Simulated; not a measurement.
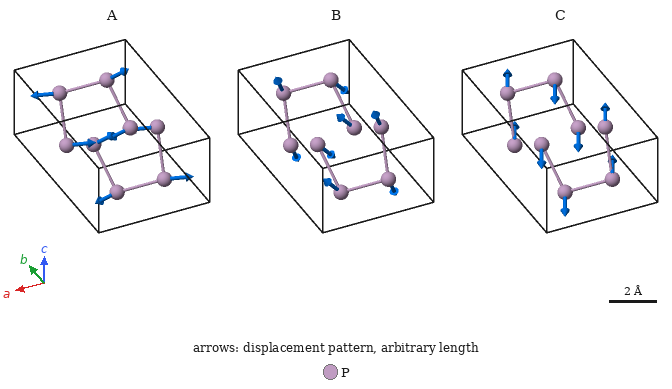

Three optical modes of a crystal of P (a generated structure) at the zone centre, in no order. Displacements are drawn as blue arrows; their common scale and sign are arbitrary. The picture is a ball-and-stick view of the conventional cell (2 times the calculation's cell), seen from a free direction. Lengths and directions refer to the drawn axes.

These are results of an electronic-structure code, DFT PBE, scalar-relativistic, plane waves, PAW, not measurements. Settings: plane-wave cutoff 420 eV; k-point mesh 10 × 10 × 14; occupations fermi dirac; smearing width 0.15 eV; no spin polarisation.

The frequencies depend somewhat on the k-mesh and the smearing.

### Order them from the lowest to the highest frequency (imaginary ones first).

C (137 cm⁻¹), A (325 cm⁻¹), B (396 cm⁻¹). C, A_u: All motion is along c; atoms of one kind move against one another, with no net shift of their sublattice; the P–P bond lengths don't change to first order, so for these it is a bending, tilting or sliding motion. A, A_g: Atoms of one kind move against one another, with no net shift of their sublattice; it stretches short P–P bonds (2.26 Å). B, B₁g: Atoms of one kind move against one another, with no net shift of their sublattice. The crystal is metallic in this run.

The PBE phonon run behind this took 8.4 min on one thread of Intel Xeon 6975P-C (Granite Rapids), with a peak memory of 1.4 GiB. Command: `dft run input.yaml --threads 1 --pin off --max-ram 2560MiB --backend cpu --events-out ev --progress --plain --runs-dir out`. The host was shared, and the program was a development build.
